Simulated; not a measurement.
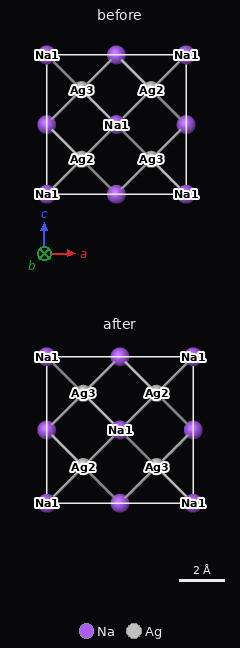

The structure of solid NaAg₂ (built on the fluorite_225 type) (coarse preliminary run) before (top) and after (bottom) a relaxation, at one scale.

The picture is a ball-and-stick view of the conventional cell (4 times the calculation's cell), seen along the b axis. Lengths and directions refer to the drawn axes.

Case: fluorite type (Fm-3m, No. 225).

Computed with DFT PBE, scalar-relativistic, plane waves, PAW. Set-up: plane-wave cutoff 420 eV; k-point mesh 6 × 6 × 6; occupations gaussian; smearing width 0.1 eV; no spin polarisation; cell and atoms relaxed; force threshold 0.04 eV/Å; at most 70 steps.

Question: What changed between the two?

Answer: The atoms keep their places relative to the cell (all moves are under 0.005 Å). The volume changes by +16.1 %, with a = b = c 6.268 → 6.589 Å (+5.1 %). Some distances before and after: Na1–Ag2 2.714 → 2.853 Å. The space group stays Fm-3m (No. 225). After 2 accepted moves (3 points after the start) the energy has fallen by 0.171 eV per cell of the calculation. All forces vanish by symmetry, so only the cell relaxes. The pressure goes from 6.03 to 0.32 GPa. At 1 point the geometry stayed and the basis and grid were re-selected for the new cell (energy shift of 1.6 meV per cell of the calculation at most each time). Cost: 6 s on 1 thread of Arm Neoverse V2 (shared host), peak memory 0.33 GiB.
